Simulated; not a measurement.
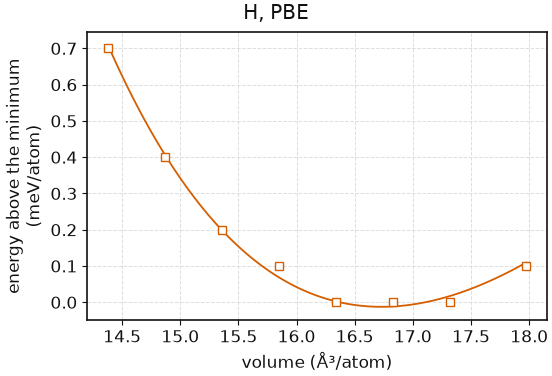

Plotted: energy above the minimum against volume for H, space group Cmcm (No. 63).

Structure:
```cif
data_structure
_symmetry_space_group_name_H-M 'P 1'
_symmetry_Int_Tables_number 1
_cell_length_a 3.7680
_cell_length_b 3.7680
_cell_length_c 5.2161
_cell_angle_alpha 90.000
_cell_angle_beta 90.000
_cell_angle_gamma 118.050
_cell_volume 65.36
loop_
_atom_site_label
_atom_site_type_symbol
_atom_site_fract_x
_atom_site_fract_y
_atom_site_fract_z
_atom_site_occupancy
H1 H 0.66980 0.33020 0.17801 1
H2 H 0.33020 0.66980 0.67801 1
H3 H 0.33020 0.66980 0.82199 1
H4 H 0.66980 0.33020 0.32199 1
```

Calculation: third-order Birch-Murnaghan fit to density functional energies at scaled volumes of the given relaxed cell, shape and atoms relaxed at each volume (as far as symmetry leaves them free); energies count from the fitted minimum; plane waves with PAW datasets, Γ-centred k mesh. Level: PBE, no spin polarisation.

```
       setting     value
   wave cutoff    420 eV
        k mesh     8×8×6
   occupations  Gaussian
smearing width   0.02 eV
```

From this curve and the settings, what does the calculation give for the pressure and gap on the k mesh at the same points?

The pressure falls from 0.12 GPa at volume 14.379 Å³/atom to −0.04 GPa at 17.974 Å³/atom, and changes sign near 16.34 Å³/atom. The gap on the k mesh stays open and runs from 9.030 eV at volume 14.379 Å³/atom to 9.268 eV at 17.974 Å³/atom.

```tsv
volume (Å³/atom)	pressure (GPa)	gap on the k mesh (eV)
14.379	0.12	9.030
14.869	0.08	9.073
15.359	0.06	9.112
15.849	0.03	9.145
16.340	0.00	9.172
16.830	-0.01	9.203
17.320	-0.03	9.232
17.974	-0.04	9.268
```

Wall time of the runs with 4 atoms in the input, where recorded: PBE fixed-volume relaxation (7 runs), 12 to 14 s each; PBE cell relaxation, 27 s. They ran on one thread of Intel Xeon at 2.5 GHz (Skylake/Cascade Lake). Launch command: `dft run input.yaml --threads 1 --pin off --max-ram 2560MiB --backend cpu --events-out ev --progress --plain --runs-dir out`. The times give a sense of scale, and aren't a controlled comparison. The hosts were shared, and the program was a development build.
